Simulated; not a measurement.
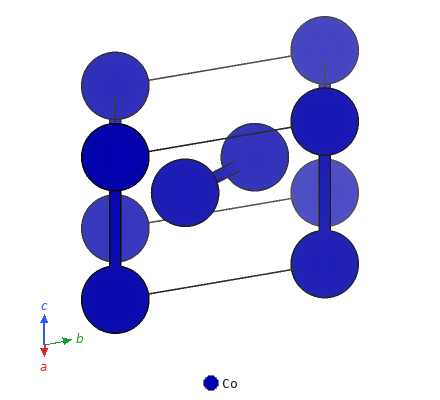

Co (P6/mmm, No. 191): the input geometry of an electronic-structure calculation (not necessarily at equilibrium); the starting structure was generated, so it need not be a known form of this composition.

```cif
data_structure
_symmetry_space_group_name_H-M 'P6/mmm'
_symmetry_Int_Tables_number 191
_cell_length_a 3.8556
_cell_length_b 3.8556
_cell_length_c 2.3767
_cell_angle_alpha 90.000
_cell_angle_beta 90.000
_cell_angle_gamma 120.000
_cell_volume 30.60
loop_
_atom_site_label
_atom_site_type_symbol
_atom_site_symmetry_multiplicity
_atom_site_Wyckoff_symbol
_atom_site_fract_x
_atom_site_fract_y
_atom_site_fract_z
_atom_site_occupancy
Co1 Co 1 a 0.00000 0.00000 0.00000 1
Co2 Co 2 d 0.33333 0.66667 0.50000 1
```

> What will a Z-contrast image along [201] show? Simulation: incoherent imaging, intensity Z^1.7 per atom, probe width 0.65 Å, thin sample. The probe carries 25 % of its weight in a tail 2.5 times as wide. Shot noise was added.

The columns repeat on a centred rectangular net of 1.14 × 2.23 Å (plane group c2mm). All columns are alike (Co). The shortest distance between visible columns is 1.14 Å in projection. Along the beam the structure repeats every 8.07 Å (by the cell; the image doesn't show it).

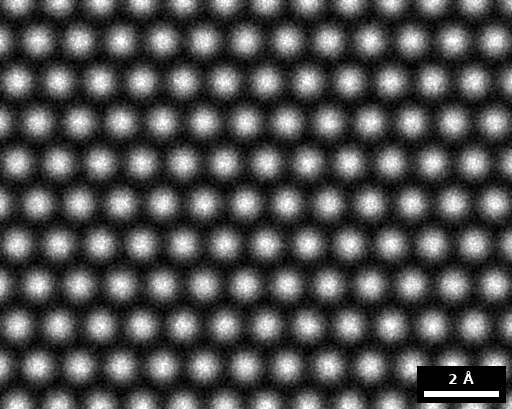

The simulated image.

The run behind this (3 atoms in its input) took 16 s (wall time) on 2 threads (processor not recorded). The program was a development build.
